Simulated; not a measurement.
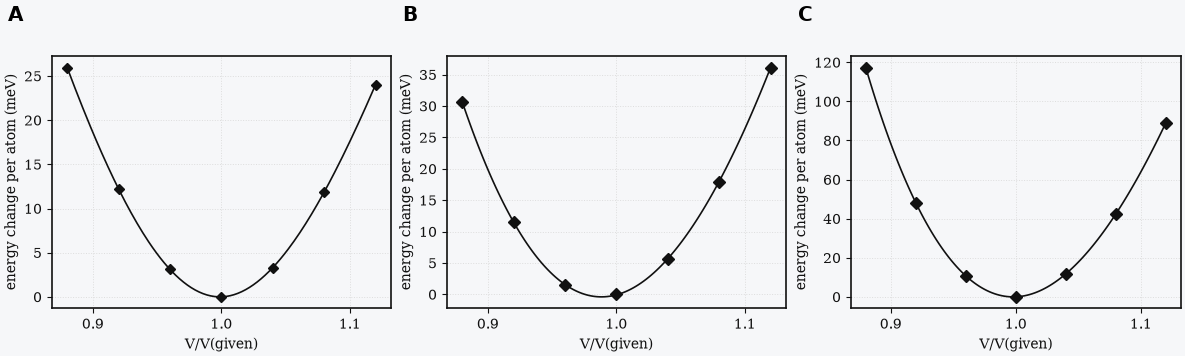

Each panel shows the energy change per atom against V/V(given) for one of these solids: Hf, Im-3m (No. 229), 21.3 Å³/atom; Ti, Fd-3m (No. 227), 21.2 Å³/atom; Y, Fd-3m (No. 227), 39.7 Å³/atom.

Calculation: plane-wave DFT, scalar-relativistic PAW made under PBE with cores redone for the functional, no dispersion; the given relaxed cell is scaled uniformly, energy at zero smearing counts from the unscaled cell, pressure at the given Fermi-Dirac smearing is positive in compression. Level: PBEsol, no spin polarisation.

> Match the panels to the solids.

A is Y (energy change per atom from 0.00 meV to 25.95 meV); B is Ti (energy change per atom from 0.00 meV to 36.12 meV, V0 20.94 Å³/atom, B0 35.7 GPa); C is Hf (energy change per atom from 0 meV to 117 meV, V0 21.25 Å³/atom, B0 106 GPa).

Cost: 21 timed runs behind this (PBEsol equation of state) took 0.91 to 2.2 s of wall time each (median 1.3 s), on 2 threads of Arm Neoverse V2 (where recorded). Some hosts were shared, and the program was a development build.
